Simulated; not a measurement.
A periodic structure is given below.

```
La Sb
1.0
     6.54903    0.00000    0.00000
     0.00000    6.54903    0.00000
     0.00000    0.00000    6.54903
La Sb
4 4
Cartesian
  3.2745 0.0000 0.0000
  3.2745 3.2745 3.2745
  0.0000 0.0000 3.2745
  0.0000 3.2745 0.0000
  0.0000 0.0000 0.0000
  0.0000 3.2745 3.2745
  3.2745 0.0000 3.2745
  3.2745 3.2745 0.0000
```

> What would you see if this were drawn?

The stoichiometry is LaSb. The structure has Fm-3m (No. 225) symmetry and a face-centred cubic lattice. The arrangement is known as rock salt (NaCl type). Atoms per cell: 8 (4 La, 4 Sb). Each La has six Sb in an octahedral arrangement at 3.27 Å. Each Sb atom is coordinated by six La in an octahedral arrangement at 3.27 Å. The bonds build a three-dimensional framework.

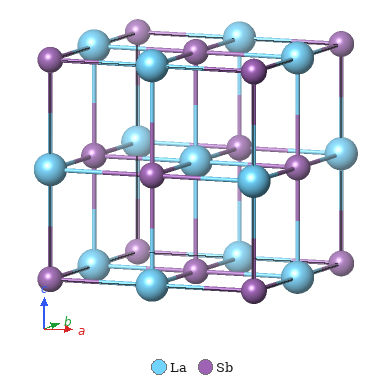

A ball-and-stick rendering, viewed slightly off an axis. Thin lines show the conventional unit cell, with boundary atoms drawn in all their periodic places.

The model was built from a structure type known for this compound. Earlier steps of the study may have refined or changed the cell and positions. A calculation with the program used it as input.

The PBEsol single point behind this (2 atoms in its input) took 4.6 s on 2 threads of Arm Neoverse N1, with a peak memory of 0.39 GiB. Launch command: `dft run input.yaml --threads 2 --pin off --max-ram 3072MiB --backend cpu --events-out ev --progress --plain --runs-dir out`. The host was shared, so the time is rough. The program was a development build.
